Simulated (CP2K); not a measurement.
## Run report: MoTe₂, single-point calculation

System: MoTe₂ (3 atoms in the cell).
Method: with the settings of its input (CP2K 2026.2).

The structure was built on a prototype by a generator. The geometry comes from this level: r2scan-rvv10. It belongs to a series of runs on one base structure; here: KPOINTS = 4x4x4.

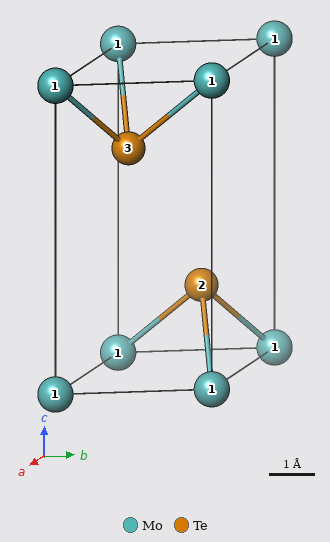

**Figure 1.** The input geometry (ball-and-stick view of the cell of the calculation, seen at an oblique angle; atoms are numbered from 1 in the order of the input). Near neighbours in the crystal (not all of them lie inside the picture): Mo has 6 Te at 2.73 Å; Te has 3 Mo at 2.73 Å.

### Results in brief

| quantity | value |
| --- | --- |
| outcome | converged |
| space group (tolerance 0.01 Å) | P-3m1 (164) |
| electrons treated | 26 |
| free energy | −2301.0218 eV |
| band gap | none (metallic) |
| pressure | 3.87 GPa |
| largest force (length of the vector) | 0.370 eV/Å |
| hardware | 2 threads of Arm Neoverse V1, 24 GiB of memory available, shared host |
| wall time | 21 s (CPU time 39 s) |
| peak memory | 0.27 GiB |

### Notes

Settings noted for this run: KPOINTS = 4x4x4.

### The input
```
&GLOBAL
 PROJECT run
 RUN_TYPE ENERGY_FORCE
 PRINT_LEVEL LOW
&END GLOBAL
&FORCE_EVAL
 METHOD QS
 STRESS_TENSOR ANALYTICAL
 &DFT
  BASIS_SET_FILE_NAME BASIS_MOLOPT
  POTENTIAL_FILE_NAME GTH_POTENTIALS
  &QS
   EXTRAPOLATION USE_GUESS
  &END QS
  &MGRID
   CUTOFF 350
   REL_CUTOFF 50
  &END MGRID
  &XC
   &XC_FUNCTIONAL PBE
   &END XC_FUNCTIONAL
  &END XC
  &KPOINTS
   SCHEME MONKHORST-PACK 4 4 4
   SYMMETRY F
   FULL_GRID F
  &END KPOINTS
  &SCF
   ADDED_MOS 9
   EPS_SCF 1e-6
   MAX_SCF 80
   &DIAGONALIZATION
   &END DIAGONALIZATION
   &MIXING
    METHOD BROYDEN_MIXING
    ALPHA 0.3
   &END MIXING
   &SMEAR
    METHOD FERMI_DIRAC
    ELECTRONIC_TEMPERATURE [K] 232
   &END SMEAR
   &PRINT
    &ITERATION_INFO
    &END ITERATION_INFO
   &END PRINT
  &END SCF
  &PRINT
   &BAND_STRUCTURE
    FILE_NAME bands.bs
    ADDED_MOS 6
    &KPOINT_SET
     UNITS B_VECTOR
     SPECIAL_POINT 0.00000000 0.00000000 0.00000000
     NPOINTS 0
    &END KPOINT_SET
    &KPOINT_SET
     UNITS B_VECTOR
     SPECIAL_POINT 0.50000000 0.00000000 0.00000000
     NPOINTS 0
    &END KPOINT_SET
    &KPOINT_SET
     UNITS B_VECTOR
     SPECIAL_POINT 0.33333333 0.33333333 0.00000000
     NPOINTS 0
    &END KPOINT_SET
    &KPOINT_SET
     UNITS B_VECTOR
     SPECIAL_POINT 0.00000000 0.00000000 0.50000000
     NPOINTS 0
    &END KPOINT_SET
    &KPOINT_SET
     UNITS B_VECTOR
     SPECIAL_POINT 0.50000000 0.00000000 0.50000000
     NPOINTS 0
    &END KPOINT_SET
    &KPOINT_SET
     UNITS B_VECTOR
     SPECIAL_POINT 0.33333333 0.33333333 0.50000000
     NPOINTS 0
    &END KPOINT_SET
    &KPOINT_SET
     UNITS B_VECTOR
     SPECIAL_POINT 0.23333333 0.23333333 0.50000000
     NPOINTS 0
    &END KPOINT_SET
   &END BAND_STRUCTURE
  &END PRINT
 &END DFT
 &SUBSYS
  &CELL
   A 3.51945452 0.00000000 0.00000000
   B -1.75972726 3.04793702 0.00000000
   C 0.00000000 -0.00000000 7.21445289
  &END CELL
  &COORD
   SCALED
   Mo 0.00000000 0.00000000 0.00000000
   Te 0.33333333 0.66666667 0.25341561
   Te 0.66666667 0.33333333 0.74658439
  &END COORD
  &KIND Mo
   BASIS_SET DZVP-MOLOPT-SR-GTH
   POTENTIAL GTH-PBE
  &END KIND
  &KIND Te
   BASIS_SET DZVP-MOLOPT-SR-GTH
   POTENTIAL GTH-PBE
  &END KIND
 &END SUBSYS
 &PRINT
  &STRESS_TENSOR
  &END STRESS_TENSOR
  &FORCES
  &END FORCES
 &END PRINT
&END FORCE_EVAL
```

Run as:
```bash
cp2k.psmp -i run.inp
```

### Log
```
p7zlt9

 CP2K| version string:                                       CP2K version 2026.2
 CP2K|            -lib tblite libvori libbqb
 CP2K| Input file name                                                   run.inp

 GLOBAL| Force Environment number                                              1
 GLOBAL| Cholesky decomposition library                                ScaLAPACK
 GLOBAL| Direct generalized diagonalization requested                          F
 GLOBAL| Matrix multiplication library                                 ScaLAPACK

 GENERATE|  Preliminary Number of Bonds generated:                             0
 GENERATE|  Achieved consistency in connectivity generation.

 *******************************************************************************
 *******************************************************************************
 **                                                                           **
 **     #####                         ##              ##                      **
 **    ##   ##            ##          ##              ##                      **
 **   ##     ##                       ##            ######                    **
 **   ##     ##  ##   ##  ##   #####  ##  ##   ####   ##    #####    #####    **
 **   ##     ##  ##   ##  ##  ##      ## ##   ##      ##   ##   ##  ##   ##   **
 **   ##  ## ##  ##   ##  ##  ##      ####     ###    ##   ######   ######    **
 **    ##  ###   ##   ##  ##  ##      ## ##      ##   ##   ##       ##        **
 **     #######   #####   ##   #####  ##  ##  ####    ##    #####   ##        **
 **           ##                                                    ##        **
 **                                                                           **
 **                                                ... make the atoms dance   **
 **                                                                           **
 **                      J. Chem. Phys. 152, 194103 (2020)                    **
 **                                                                           **
 *******************************************************************************

 TOTAL NUMBERS AND MAXIMUM NUMBERS

  Total number of            - Atomic kinds:                                   2
                             - Atoms:                                          3
                             - Shell sets:                                     3
                             - Shells:                                        18
                             - Primitive Cartesian functions:                 17
                             - Cartesian basis functions:                     59
                             - Spherical basis functions:                     52

  Maximum angular momentum of- Orbital basis functions:                        3
                             - Local part of the GTH pseudopotential:          2
                             - Non-local part of the GTH pseudopotential:      4

 SCF PARAMETERS         Density guess:                                    ATOMIC
                        --------------------------------------------------------
                        max_scf:                                              80
                        max_scf_history:                                       0
                        max_diis:                                              4
                        --------------------------------------------------------
                        eps_scf:                                        1.00E-06
                        eps_scf_history:                                0.00E+00
                        eps_diis:                                       1.00E-01
                        eps_eigval:                                     1.00E-05
                        --------------------------------------------------------
                        level_shift [a.u.]:                             0.000000
                        added MOs                                         9    0
                        --------------------------------------------------------
                        Mixing method:                            BROYDEN_MIXING
                                                charge density mixing in g-space
                        --------------------------------------------------------
                        Smear method:                                FERMI_DIRAC
                        Electronic temperature [K]:                        232.0
                        Electronic temperature [a.u.]:                  7.35E-04
                        Accuracy threshold:                             1.00E-10
                        --------------------------------------------------------
                        No outer SCF

 Extrapolation method: initial_guess

 Number of electrons:                                                         26
 Number of occupied orbitals:                                                 13
 Number of molecular orbitals:                                                22

 Number of orbital functions:                                                 52
 Number of independent orbital functions:                                     52

 SCF WAVEFUNCTION OPTIMIZATION

  ------------------------------------------------------------------------------
     1 NoMix/Diag. 0.30E+00    0.7     2.11977625       -84.9319197387 -8.49E+01
     2 Broy./Diag. 0.30E+00    1.2     0.25770702       -86.2757717768 -1.34E+00
     3 Broy./Diag. 0.30E+00    1.2     0.10019238       -84.2985055438  1.98E+00
     4 Broy./Diag. 0.30E+00    1.2     0.02811392       -84.6962523189 -3.98E-01
     5 Broy./Diag. 0.30E+00    1.2     0.01501034       -84.4760909695  2.20E-01
     6 Broy./Diag. 0.30E+00    1.2     0.00559218       -84.5903735706 -1.14E-01
     7 Broy./Diag. 0.30E+00    1.2     0.00085650       -84.5499562808  4.04E-02
     8 Broy./Diag. 0.30E+00    1.2     0.00045397       -84.5597090617 -9.75E-03
     9 Broy./Diag. 0.30E+00    1.2     0.00002901       -84.5610243389 -1.32E-03
    10 Broy./Diag. 0.30E+00    1.2     0.00006007       -84.5610613150 -3.70E-05
    11 Broy./Diag. 0.30E+00    1.2     0.00000909       -84.5610240966  3.72E-05
    12 Broy./Diag. 0.30E+00    1.2     0.00000244       -84.5609938608  3.02E-05
    13 Broy./Diag. 0.30E+00    1.2     0.00000141       -84.5609857989  8.06E-06
    14 Broy./Diag. 0.30E+00    1.2     0.00000072       -84.5609915542 -5.76E-06

  *** SCF run converged in    14 steps ***

  Electronic density on regular grids:        -26.0000000000        0.0000000000
  Core density on regular grids:               25.9999999960       -0.0000000040
  Total charge density on r-space grids:       -0.0000000040
  Total charge density g-space grids:          -0.0000000040

  Overlap energy of the core charge distribution:               0.00000000006138
  Self energy of the core charge distribution:               -163.90591622339872
  Core Hamiltonian energy:                                     36.28789364188916
  Hartree energy:                                              54.62400694542902
  Exchange-correlation energy:                                -11.56689054251767
  Electronic entropic energy:                                  -0.00008537529274
  Fermi energy:                                                 0.29909370659991

  Total energy:                                               -84.56099155420014
  Total energy (extrapolated to T->0):                        -84.56094886655377

 KPOINTS| Band Structure Calculation
 KPOINTS| Number of k-point sets                                               7
 KPOINTS| Number of added MOs/bands                                            6
 KPOINTS| Number of k-points in set    1                                       1
 KPOINTS| In units of b-vector [2pi/Bohr]
 KPOINTS| Special point     1 not specifi     0.000000     0.000000     0.000000
 KPOINTS| Time for k-point line                                            0.005
 KPOINTS| Number of k-points in set    2                                       1
 KPOINTS| In units of b-vector [2pi/Bohr]
 KPOINTS| Special point     1 not specifi     0.500000     0.000000     0.000000
 KPOINTS| Time for k-point line                                            0.005
 KPOINTS| Number of k-points in set    3                                       1
 KPOINTS| In units of b-vector [2pi/Bohr]
 KPOINTS| Special point     1 not specifi     0.333333     0.333333     0.000000
 KPOINTS| Time for k-point line                                            0.005
 KPOINTS| Number of k-points in set    4                                       1
 KPOINTS| In units of b-vector [2pi/Bohr]
 KPOINTS| Special point     1 not specifi     0.000000     0.000000     0.500000
 KPOINTS| Time for k-point line                                            0.005
 KPOINTS| Number of k-points in set    5                                       1
 KPOINTS| In units of b-vector [2pi/Bohr]
 KPOINTS| Special point     1 not specifi     0.500000     0.000000     0.500000
 KPOINTS| Time for k-point line                                            0.005
 KPOINTS| Number of k-points in set    6                                       1
 KPOINTS| In units of b-vector [2pi/Bohr]
 KPOINTS| Special point     1 not specifi     0.333333     0.333333     0.500000
 KPOINTS| Time for k-point line                                            0.005
 KPOINTS| Number of k-points in set    7                                       1
 KPOINTS| In units of b-vector [2pi/Bohr]
 KPOINTS| Special point     1 not specifi     0.233333     0.233333     0.500000
 KPOINTS| Time for k-point line                                            0.005

 ENERGY| Total FORCE_EVAL ( QS ) energy [hartree]            -84.560990412956926

 FORCES| Atomic forces [hartree/bohr]
 FORCES|   Atom     x               y               z               |f|
 FORCES|      1 -1.15759931E-08  3.17151829E-09 -8.11465636E-09   1.44882640E-08
 FORCES|      2 -7.03302149E-05  4.06252479E-05  7.19766987E-03   7.19812811E-03
 FORCES|      3  7.03417910E-05 -4.06284188E-05 -7.19766176E-03   7.19812013E-03
 FORCES| Sum     1.18265247E-13  6.25427410E-13  7.23283412E-13
 FORCES| Total atomic force                                       9.63475484E-13

 STRESS| Analytical stress tensor [bar]
 STRESS|                        x                   y                   z
 STRESS|      x        3.40042994412E+04   2.94604439698E+03   7.80472389708E+02
 STRESS|      y        2.94604439698E+03   3.74060893924E+04  -4.50572057812E+02
 STRESS|      z        7.80472389708E+02  -4.50572057812E+02   4.47947543475E+04
 STRESS| 1/3 Trace                                             3.87350477271E+04
 STRESS| Determinant                                           5.65569455718E+13

 STRESS| Eigenvectors and eigenvalues of the analytical stress tensor [bar]
 STRESS|                        1                   2                   3
 STRESS| Eigenvalues   3.22387154319E+04   3.91069911930E+04   4.48594365564E+04
 STRESS|      x           0.863803195018      0.499999911556      0.062001038056
 STRESS|      y          -0.498717314736      0.866025454832     -0.035790383705
 STRESS|      z          -0.071589665870     -0.000005143415      0.997434168110
```

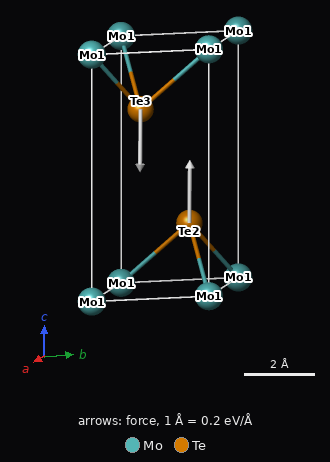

**Figure 2.** Forces on the atoms as white arrows (ball-and-stick view of the cell of the calculation, seen slightly off an axis; atoms are numbered from 1 in the order of the input). The largest act on Te2, Te3 (0.37 eV/Å). The geometry is not a stationary point of this energy.
